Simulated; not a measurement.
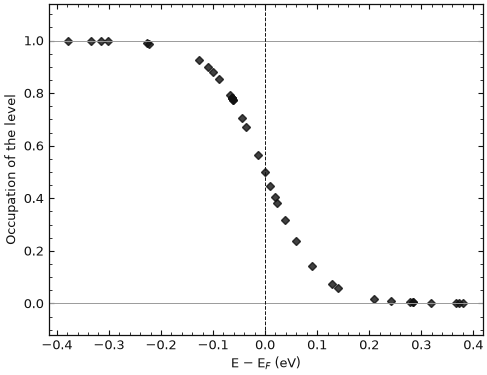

Occupations of the one-electron levels of the k mesh against their energy, from a run on Ir, space group Im-3m (No. 229), 1 atom in the cell, with the program.

Question: Name the smearing function and its width.

Answer: Fermi-Dirac smearing with a width of 0.05 eV. The occupations stay between 0 and 1 and have long exponential tails; the slope at the Fermi level is 1/(4 × width).

The run behind this took 1.7 s (wall time) on one thread of Arm Neoverse V1. The host was shared with other jobs. The program was a development build.
